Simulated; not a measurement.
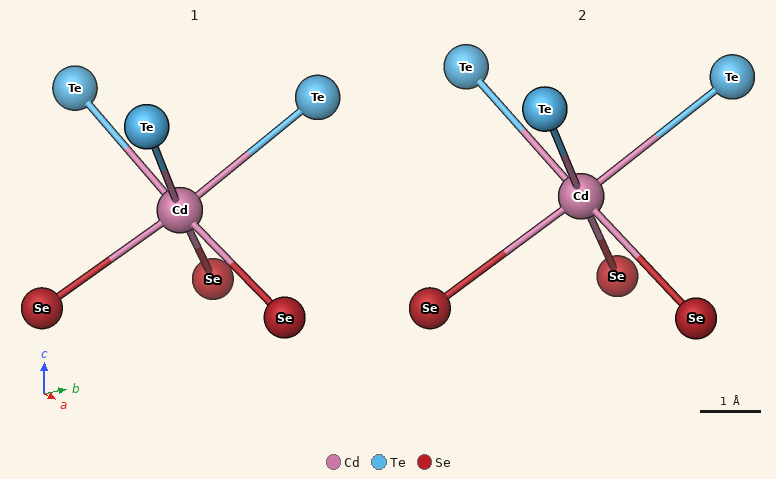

Two geometries of a crystal of Cd4Te3Se (built on the Sr4Se3S-166 type type), drawn at one scale. One is the start of a relaxation, the other its converged end. Style: ball-and-stick. Shown: the atoms within 4.2 Å of the atom that moves most (axes of the conventional cell (3 times the calculation's cell)), slightly off an axis. Lengths and directions refer to the drawn axes.

Method: DFT, PBEsol, plane waves, PAW. Settings: plane-wave cutoff 420 eV; k-point mesh 6 × 6 × 6; occupations fermi dirac; smearing width 0.03 eV; no spin polarisation; cell and atoms relaxed; force threshold 0.01 eV/Å; at most 120 steps.

Which geometry has the lower energy?

Structure 1 is the relaxed one. The energy falls by 2.094 eV per cell of the calculation in 5 accepted moves (7 points after the start). The largest force component goes from 0.16 to 0.0044 eV/Å. Pressure: −8.11 GPa at the start and 0.00 GPa at the end. At 2 points the geometry stayed and the basis and grid were re-selected for the new cell (energy shift of 7.6 meV per cell of the calculation at most each time). The largest moves relative to the cell, 0.085 Å, are those of Cd atoms. By element the largest moves are Cd 0.085 Å, Te 0.039 Å. Se stays in place. The volume changes by −23.3 %, with a = b 4.564 → 4.162 Å (−8.8 %), c 44.752 → 41.265 Å (−7.8 %). Some distances before and after: Cd–Se 3.175 → 2.858 Å, Cd–Te 3.246 → 2.999 Å. Bond angles that change, for instance: Te–Cd–Se 178.2° → 176.0°. The space group stays R-3m (No. 166).

The PBEsol relaxation behind this (8 atoms in its input) took 39 s of wall time on 4 threads of Intel Xeon 6975P-C (Granite Rapids), with a peak memory of 1.2 GiB. Command: `dft run input.yaml --threads 4 --pin off --max-ram 4608MiB --backend cpu --events-out ev --progress --plain --runs-dir out`. The host was shared, and the program was a development build.
